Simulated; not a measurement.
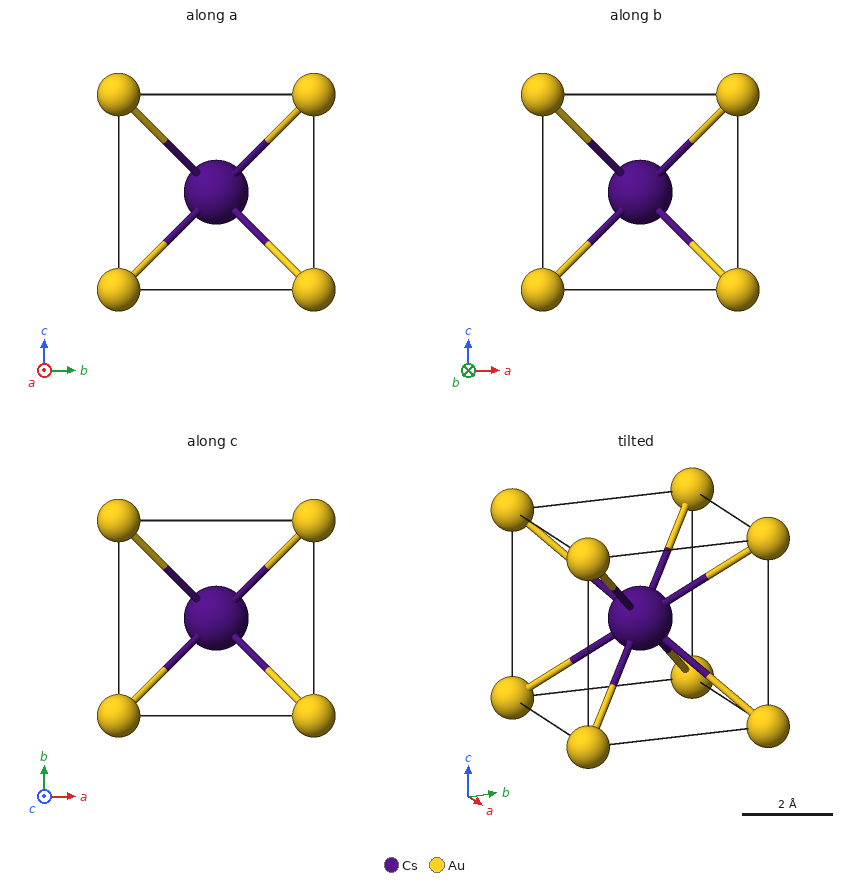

The structure above is drawn in ball-and-stick style and viewed along the a axis, along the b axis, along the c axis and slightly off an axis. The box is the conventional unit cell; atoms on or close to its faces, edges and corners are drawn wherever they repeat.

Lattice parameters: a = 4.373 Å, b = 4.373 Å, c = 4.373 Å, α = 90.00°, β = 90.00°, γ = 90.00°. Put a along x and b in the xy plane.

Reconstruct the structure as a POSCAR file.

```
Cs Au
1.0
     4.373    0.000    0.000
     0.000    4.373    0.000
     0.000    0.000    4.373
Cs Au
1 1
Direct
  0.5000 0.5000 0.5000
  0.0000 0.0000 0.0000
```

Starting structure: a measured structure from the Crystallography Open Database. Earlier steps of the study may have refined or changed the cell and positions. A calculation with the program used it as input.

Cost: the PBE single point behind this (2 atoms in its input) took 7.8 s of wall time on one thread of AMD EPYC 9R45 (Zen 5), with a peak memory of 0.39 GiB. The host was shared, and the program was a development build.
